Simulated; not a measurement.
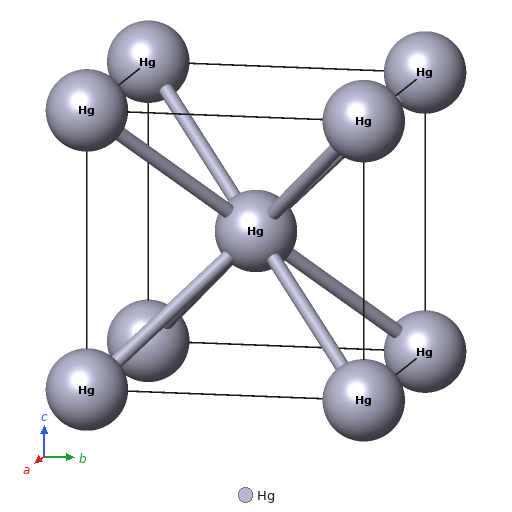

System: Hg, space group Im-3m (No. 229). The picture shows the conventional cell.

Starting cell:
```xyz
1
Lattice="-1.9370 1.9370 1.9370 1.9370 -1.9370 1.9370 1.9370 1.9370 -1.9370" Properties=species:S:1:pos:R:3 pbc="T T T"
Hg    0.0000    0.0000    0.0000
```

One of the inputs:
```
crystal:
  lattice:
    - [-1.9108211344, 1.9108211344, 1.9108211344]
    - [1.9108211344, -1.9108211344, 1.9108211344]
    - [1.9108211344, 1.9108211344, -1.9108211344]
  atoms:
    - { symbol: Hg, position: [0.0, 0.0, 0.0] }
hamiltonian:
  xc: pbe
  pseudopotentials:
    kind: paw
    paw:
      Hg: "pseudopotentials/Hg.paw"
basis:
  ecutwfc: 420
  fft_grid_basis: typed
kpoints:
  mp_grid: { grid: [19, 19, 19], shift: [0, 0, 0] }
magnetization:
  spin_polarized: false
scf:
  occupations: { method: fermi_dirac, width: 0.1 }
output:
  stress: true
```

Method: plane-wave DFT, scalar-relativistic PAW made under PBE with cores redone for the functional, no dispersion; the given relaxed cell is scaled uniformly, energy at zero smearing counts from the unscaled cell, pressure at the given Fermi-Dirac smearing is positive in compression. Level: PBE, no spin polarisation.

```csv
setting,value
wave cutoff,420 eV
smearing width,0.1 eV
k mesh,19×19×19
```

V(given) is 29.07 Å³/atom.

What does the calculation give for the energy change per atom and pressure against V/V(given)? The V/V(given) takes the values 0.88, 0.92, 0.96, 1.00, 1.04, 1.08, 1.12.

A third-order Birch–Murnaghan fit gives V0 = 29.14 Å³/atom, B0 = 9.74 GPa. The energy change per atom is 21.81 meV at V/V(given) 0.88 and 7.56 meV at 1.12; the lowest computed point is at V/V(given) 1.00 (0.00 meV), in a single well. The pressure falls from 2.36 GPa at V/V(given) 0.88 to −0.58 GPa at 1.12, and changes sign near 1.00.

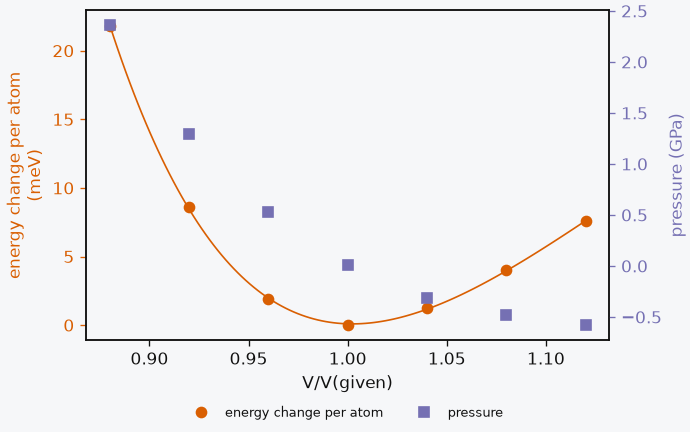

Limits of the calculation: no dispersion: the cell expands far past the measured one.

Run times: 7 timed runs behind this (PBE equation of state) took 5.8 to 7.3 s of wall time each (median 6.8 s), on one thread (processor not recorded). The program was a development build.
